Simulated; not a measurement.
## Run report: YbO, geometry relaxation (part 1 of 2)

System: YbO (2 atoms in the cell).
Method: DFT, PBEsol, PAW with the program's default frozen-core files, scalar-relativistic, no spin polarisation.

The structure was built on a prototype by a generator; it need not be a known phase. It belongs to a series of runs on one base structure; here: bulk cell relaxed. Figures and captions count atoms from 1; the log counts them from 0 in places.

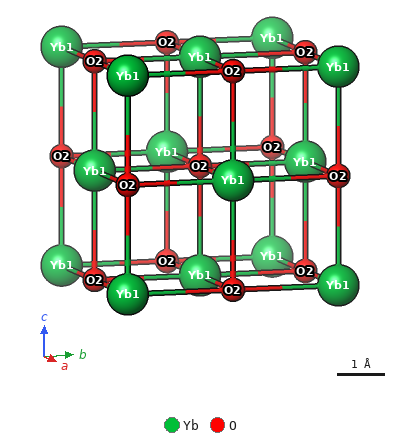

*The input geometry (ball-and-stick view of the cell 4 times as large as that of the calculation, set on its symmetry axes, seen slightly off an axis; atoms are numbered from 1 in the order of the input). An atom can appear more than once, as a periodic image.*

Input
```yaml
crystal:
  lattice:
    - [0.0, 2.37453, 2.37453]
    - [2.37453, 0.0, 2.37453]
    - [2.37453, 2.37453, 0.0]
  atoms:
    - { symbol: Yb, position: [0.0, 0.0, 0.0] }
    - { symbol: O, position: [0.5, 0.5, 0.5] }
kpoints:
  mp_grid: { grid: [12, 12, 12] }
scf:
  occupations: { method: fermi_dirac, width: 0.02 }
hamiltonian:
  xc: pbesol
  pseudopotentials: { kind: paw }
output:
  forces: true
  stress: true
relax:
  f_tol: 0.005
  max_steps: 40
  cell: {}
```

Launched with:
```bash
dft run input.yaml --threads 2 --pin off --max-ram 6144MiB --backend cpu --events-out ev --progress --plain --runs-dir out
```

Log
```
Engine: dft, x86_64-unknown-linux-gnu
Pseudopotentials: kind: paw
Pseudopotential: Yb, paw, valence charge 24, recommended cutoff 420 eV (normal), Yb.paw
Pseudopotential: O, paw, valence charge 6, recommended cutoff 420 eV (normal), O.paw
Functional definition: PBEsol
  exchange = pbesol_x
  correlation = pbesol_c
Crystal: 2 atoms, lattice volume = 26.777 Å³
Basis set: ecut = 420 eV, 531 PW (Γ), exchange–correlation on 48×48×48 points (8 copies of the dense FFT grid, shifted against one another)
Bands: 19, of which v1, the nominal top of the filled ones, is band 15 counted from 1 (14 counted from 0)
Symmetry: 48 space group operations
Space group: Fm-3m (ITA 225), of the structure as read, at distance tolerance 3.0e-5 Å
k-points: 72 of 1728
Non-local potential: Yb, projectors of the file, l = 0: 3, l = 1: 2, l = 2: 2, l = 3: 3
Non-local potential: O, projectors of the file, l = 0: 2, l = 1: 2, l = 2: 1
PAW form: soft (Blöchl's): semilocal exchange-correlation on the pseudo side does not see the compensation charge
PAW frozen core: Yb, regenerated for the run's functional, and the local potential with it (the file was generated under x = pbe(κ = 0.804, μ = 0.2195149727645171), c = pbe(β = 0.06672455060314922))
PAW frozen core: O, regenerated for the run's functional, and the local potential with it (the file was generated under x = pbe(κ = 0.804, μ = 0.2195149727645171), c = pbe(β = 0.06672455060314922))
PAW one-centre angular grid: Yb, 590 points (default); XC on 64 Gauss nodes
PAW one-centre angular grid: O, 110 points (default); XC on 64 Gauss nodes
Initial density: superposition of atomic densities (neutral atoms: chi_scale 0, normalization atom), corrected by the library's trained network
Initial wavefunctions: pseudopotential atomic-orbital guess
Functional: x = pbesol(κ = 0.804, μ = 0.12345679012345678), c = pbesol(β = 0.046)
SCF iter   1: F=—  HF=-14240.805569 eV  |F-HF|=—  |Δ(HF+E_count)|=         —  Δρ=1.76e-2  dr2=7.19e-2  ethr=1.77e-3  ⟨swp⟩=5.7  Hψ=6742  notcnv=0
preconditioner: auto → Kerker (q_TF=auto, 2.780 Å⁻¹)  [metal: Δε(μ)=0.024 eV  Ē_g=12.263 eV  σ=0.020 eV  W_gap=0.28  n_scr=14 (ndim 8)  ℏωp=38.0 eV  f_vac=0.000  D(μ)=1.14/eV (n_scr^D=14)]
SCF iter   2: F=—  HF=-14240.787881 eV  |F-HF|=—  |Δ(HF+E_count)|=   1.77e-2  Δρ=6.54e-3  dr2=1.19e-2  ethr=2.40e-4  ⟨swp⟩=2.4  Hψ=3161  notcnv=0
SCF iter   3: F=—  HF=-14240.785263 eV  |F-HF|=—  |Δ(HF+E_count)|=   2.62e-3  Δρ=1.40e-3  dr2=3.52e-4  ethr=3.98e-5  ⟨swp⟩=2.5  Hψ=2513  notcnv=0
SCF iter   4: F=—  HF=-14240.785201 eV  |F-HF|=—  |Δ(HF+E_count)|=   6.20e-5  Δρ=5.80e-4  dr2=8.85e-5  ethr=1.17e-6  ⟨swp⟩=1.4  Hψ=1499  notcnv=0
SCF iter   5: F=—  HF=-14240.785181 eV  |F-HF|=—  |Δ(HF+E_count)|=   2.00e-5  Δρ=1.38e-4  dr2=4.30e-6  ethr=2.95e-7  ⟨swp⟩=1.9  Hψ=1619  notcnv=0
SCF iter   6: F=—  HF=-14240.785181 eV  |F-HF|=—  |Δ(HF+E_count)|=   5.88e-7  Δρ=3.11e-5  dr2=2.34e-7  ethr=1.43e-8  ⟨swp⟩=2.2  Hψ=2310  notcnv=0
SCF iter   7: F=-14240.785181 eV  HF=-14240.785181 eV  |F-HF|=2.38e-9  |Δ(HF+E_count)|=   1.76e-8  Δρ=7.54e-6  dr2=8.64e-9  ethr=3.33e-10  ⟨swp⟩=5.8  Hψ=6341  notcnv=0
SCF 1 converged in 7 iterations: F = -14240.785181 eV  dr2 = 8.64e-9
  greatest PAW one-centre occupation: 0.997 electrons in one spin orbital (limit 2), on the Yb atom at site 0 (counted from 0), in its partial waves of l = 0
relax step   1: F+E_penalty+E_count = -14240.78518126 eV  Δ(F+E_penalty+E_count) = +0.000e0 eV  max|allowed force component| = 1.052e-29 eV/Å  Δτ_max = 0.0000 Å  P = -1.863 GPa  Ω = 26.777 Å³  (7 SCF iters, dr2 threshold 1.00e-7 eV, accepted)
Crystal: 2 atoms, lattice volume = 26.316 Å³
Initial density: handed on by an earlier stage of this run
Initial wavefunctions: those handed on with the density
iter 1 solved again at ethr=4.07e-5 eV; its pass at ethr=3.10e-3 eV (dr2=1.22e-2 eV) is discarded
SCF iter   1: F=—  HF=-14240.790589 eV  |F-HF|=—  |Δ(HF+E_count)|=         —  Δρ=7.60e-3  dr2=1.20e-2  ethr=4.07e-5  ⟨swp⟩=1.6  Hψ=8184  notcnv=0
preconditioner: auto → Kerker (q_TF=auto, 2.789 Å⁻¹)  [metal: Δε(μ)=0.022 eV  Ē_g=12.356 eV  σ=0.020 eV  W_gap=0.26  n_scr=14 (ndim 8)  ℏωp=38.3 eV  f_vac=0.000  D(μ)=1.24/eV (n_scr^D=14)]
SCF iter   2: F=—  HF=-14240.789049 eV  |F-HF|=—  |Δ(HF+E_count)|=   1.54e-3  Δρ=3.05e-3  dr2=2.19e-3  ethr=4.01e-5  ⟨swp⟩=3.0  Hψ=2081  notcnv=0
SCF iter   3: F=—  HF=-14240.788743 eV  |F-HF|=—  |Δ(HF+E_count)|=   3.06e-4  Δρ=9.47e-4  dr2=2.64e-4  ethr=7.31e-6  ⟨swp⟩=1.6  Hψ=1551  notcnv=0
SCF iter   4: F=—  HF=-14240.788681 eV  |F-HF|=—  |Δ(HF+E_count)|=   6.19e-5  Δρ=2.10e-4  dr2=9.75e-6  ethr=8.81e-7  ⟨swp⟩=2.1  Hψ=2306  notcnv=0
SCF iter   5: F=—  HF=-14240.788689 eV  |F-HF|=—  |Δ(HF+E_count)|=   7.83e-6  Δρ=7.84e-5  dr2=1.21e-6  ethr=3.25e-8  ⟨swp⟩=2.1  Hψ=2408  notcnv=0
SCF iter   6: F=—  HF=-14240.788689 eV  |F-HF|=—  |Δ(HF+E_count)|=   2.74e-7  Δρ=2.35e-5  dr2=1.57e-7  ethr=6.67e-10  ⟨swp⟩=5.8  Hψ=6516  notcnv=0
SCF iter   7: F=-14240.788689 eV  HF=-14240.788689 eV  |F-HF|=7.45e-8  |Δ(HF+E_count)|=   5.64e-8  Δρ=8.63e-6  dr2=2.12e-8  ethr=5.22e-10  ⟨swp⟩=5.0  Hψ=5678  notcnv=0
SCF 2 converged in 7 iterations: F = -14240.788689 eV  dr2 = 2.12e-8
relax step   2: F+E_penalty+E_count = -14240.78868868 eV  Δ(F+E_penalty+E_count) = -3.507e-3 eV  max|allowed force component| = 6.155e-30 eV/Å  Δτ_max = 0.0000 Å  P = +0.495 GPa  Ω = 26.316 Å³  energy of the carried Pulay correction = +1.480e-3 eV  (7 SCF iters, dr2 threshold 2.00e-7 eV, accepted)
Crystal: 2 atoms, lattice volume = 26.411 Å³
iter 1 solved again at ethr=1.85e-6 eV; its pass at ethr=3.10e-3 eV (dr2=5.54e-4 eV) is discarded
SCF iter   1: F=—  HF=-14240.788609 eV  |F-HF|=—  |Δ(HF+E_count)|=         —  Δρ=1.60e-3  dr2=5.35e-4  ethr=1.85e-6  ⟨swp⟩=2.0  Hψ=7347  notcnv=0
preconditioner: auto → Kerker (q_TF=auto, 2.787 Å⁻¹)  [metal: Δε(μ)=0.023 eV  Ē_g=12.376 eV  σ=0.020 eV  W_gap=0.28  n_scr=14 (ndim 8)  ℏωp=38.2 eV  f_vac=0.000  D(μ)=1.08/eV (n_scr^D=14)]
SCF iter   2: F=—  HF=-14240.788539 eV  |F-HF|=—  |Δ(HF+E_count)|=   6.93e-5  Δρ=6.56e-4  dr2=1.02e-4  ethr=1.78e-6  ⟨swp⟩=1.3  Hψ=1469  notcnv=0
SCF iter   3: F=—  HF=-14240.788525 eV  |F-HF|=—  |Δ(HF+E_count)|=   1.48e-5  Δρ=1.50e-4  dr2=6.88e-6  ethr=3.41e-7  ⟨swp⟩=2.3  Hψ=2076  notcnv=0
SCF iter   4: F=—  HF=-14240.788523 eV  |F-HF|=—  |Δ(HF+E_count)|=   1.94e-6  Δρ=4.35e-5  dr2=6.63e-7  ethr=2.29e-8  ⟨swp⟩=2.0  Hψ=2193  notcnv=0
iter 5 did not close the SCF: its close was put off for the readings that it lacked (scf_convergence_deferred on its scf_iter line)
SCF iter   5: F=-14240.788523 eV  HF=-14240.788523 eV  |F-HF|=4.09e-8  |Δ(HF+E_count)|=   2.03e-7  Δρ=2.73e-5  dr2=1.01e-7  ethr=2.21e-9  ⟨swp⟩=2.1  Hψ=2389  notcnv=0
SCF iter   6: F=-14240.788523 eV  HF=-14240.788523 eV  |F-HF|=3.48e-8  |Δ(HF+E_count)|=   1.72e-8  Δρ=5.76e-6  dr2=8.52e-9  ethr=3.37e-10  ⟨swp⟩=3.7  Hψ=6351  notcnv=0
SCF 3 converged in 6 iterations: F = -14240.788523 eV  dr2 = 8.52e-9
relax step   3: F+E_penalty+E_count = -14240.78852271 eV  Δ(F+E_penalty+E_count) = +1.660e-4 eV  max|allowed force component| = 5.596e-30 eV/Å  Δτ_max = 0.0000 Å  P = -0.015 GPa  Ω = 26.411 Å³  energy of the carried Pulay correction = +1.171e-3 eV  (6 SCF iters, dr2 threshold 2.00e-7 eV, accepted)
Initial wavefunctions: pseudopotential atomic-orbital guess (no wavefunctions were taken with the density)
iter 1 solved again at ethr=2.06e-8 eV; its pass at ethr=3.10e-3 eV (dr2=6.17e-6 eV) is discarded
SCF iter   1: F=—  HF=-14240.787374 eV  |F-HF|=—  |Δ(HF+E_count)|=         —  Δρ=1.07e-4  dr2=5.02e-7  ethr=2.06e-8  ⟨swp⟩=5.3  Hψ=12824  notcnv=0
preconditioner: auto → Kerker (q_TF=auto, 2.787 Å⁻¹)  [metal: Δε(μ)=0.017 eV  Ē_g=12.369 eV  σ=0.020 eV  W_gap=0.21  n_scr=14 (ndim 8)  ℏωp=38.2 eV  f_vac=0.000  D(μ)=1.12/eV (n_scr^D=14)]
SCF iter   2: F=—  HF=-14240.787372 eV  |F-HF|=—  |Δ(HF+E_count)|=   1.40e-6  Δρ=5.30e-5  dr2=1.06e-7  ethr=1.67e-9  ⟨swp⟩=2.0  Hψ=1833  notcnv=0
SCF iter   3: F=—  HF=-14240.787372 eV  |F-HF|=—  |Δ(HF+E_count)|=   1.12e-7  Δρ=1.01e-5  dr2=9.92e-9  ethr=3.55e-10  ⟨swp⟩=2.3  Hψ=2143  notcnv=0
SCF iter   4: F=—  HF=-14240.787372 eV  |F-HF|=—  |Δ(HF+E_count)|=   3.81e-9  Δρ=1.17e-6  dr2=1.58e-10  ethr=3.31e-11  ⟨swp⟩=2.2  Hψ=2362  notcnv=0
iter 5 did not close the SCF: its close was put off for the readings that it lacked (scf_convergence_deferred on its scf_iter line)
SCF iter   5: F=-14240.787372 eV  HF=-14240.787372 eV  |F-HF|=3.64e-12  |Δ(HF+E_count)|=  4.73e-11  Δρ=2.56e-7  dr2=7.62e-12  ethr=1.00e-12  ⟨swp⟩=2.1  Hψ=2130  notcnv=0
SCF iter   6: F=-14240.787372 eV  HF=-14240.787372 eV  |F-HF|=1.82e-12  |Δ(HF+E_count)|=  1.09e-11  Δρ=5.27e-8  dr2=3.82e-13  ethr=1.00e-12  ⟨swp⟩=6.1  Hψ=8210  notcnv=0
SCF 4 converged in 6 iterations: F = -14240.787372 eV  dr2 = 3.82e-13
relax step   4: F+E_penalty+E_count = -14240.78737231 eV  Δ(F+E_penalty+E_count) = +1.150e-3 eV  max|allowed force component| = 1.639e-30 eV/Å  Δτ_max = 0.0000 Å  P = -0.081 GPa  Ω = 26.411 Å³  stress off target by 8.08e-2 GPa  SCF on the basis re-selected at this cell (its energy is not comparable with the rows above)  (6 SCF iters)
basis re-selected at this cell: Δ(F+E_penalty+E_count) = +1.150e-3 eV, ΔP = -0.066 GPa vs the last step (what re-selecting the basis moved, of the pressure what is left beyond the Pulay correction that the steps carried, after the strain that the cell walked since its last selection, with what the two solves' SCF thresholds leave and, on support functions, any second-order correction that the steps lacked; it is no measure of the basis error at this ecutwfc). This SCF's stress stands 8.08e-2 GPa from its target on what of the cell is left free (relax.cell.stress_tol is 5.00e-2 GPa) and its largest allowed force component is 1.64e-30 eV/Å (relax.f_tol is 5.00e-3 eV/Å): not within both, so this SCF does not close the relaxation
Crystal: 2 atoms, lattice volume = 26.396 Å³
iter 1 solved again at ethr=4.58e-8 eV; its pass at ethr=3.10e-3 eV (dr2=1.37e-5 eV) is discarded
```

The run behind this (2 atoms in its input) needed 2.5 s on 2 threads of AMD EPYC 9R45 (Zen 5), with a peak memory of 0.41 GiB. The host was shared with other jobs. The program was a development build.
